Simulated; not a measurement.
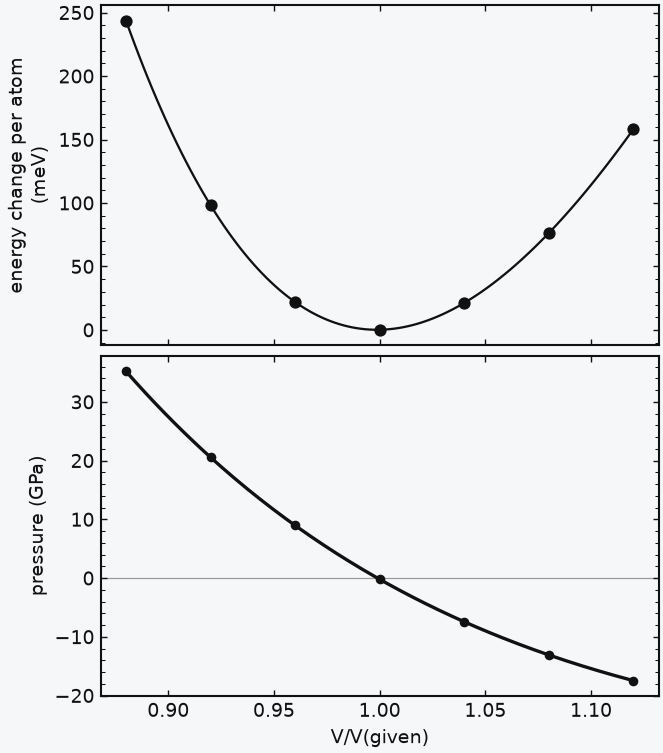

Figure. Energy change per atom and pressure against V/V(given) for Ir, space group Fd-3m (No. 227).

V(given) is 21.09 Å³/atom.

A third-order Birch–Murnaghan fit gives V0 = 21.07 Å³/atom, B0 = 204 GPa and B′ = 4.9. The energy change per atom is 244 meV at V/V(given) 0.88 and 158 meV at 1.12; the lowest computed point is at V/V(given) 1.00 (0 meV). The pressure falls from 35.20 GPa at V/V(given) 0.88 to −17.46 GPa at 1.12, and changes sign near 1.00.

Computed with an electronic-structure code: plane-wave DFT, scalar-relativistic PAW made under PBE with cores redone for the functional, no dispersion; the given relaxed cell is scaled uniformly, energy at zero smearing counts from the unscaled cell, pressure at the given Fermi-Dirac smearing is positive in compression. Level: r2SCAN, spin-polarised. The state reached is without moments.

```
       setting     value
   wave cutoff    500 eV
smearing width   0.05 eV
        k mesh  11×11×11
```

Starting cell:
```
Ir
1.0
     0.00000    2.76307    2.76307
     2.76307    0.00000    2.76307
     2.76307    2.76307    0.00000
Ir
2
Direct
  0.12500 0.12500 0.12500
  0.87500 0.87500 0.87500
```

Note: search for a lower magnetic state is off.

Cost: 7 timed runs behind this (r2SCAN equation of state; inputs of 2 atoms) needed 8.8 to 15 s of wall time each (median 11 s), on 2 threads of Arm Neoverse V2. Launch command: `dft run input.yaml --threads 2 --pin off --max-ram 6144MiB --backend cpu --events-out ev --progress --plain --runs-dir out`. The hosts were shared with other jobs. The program was a development build.
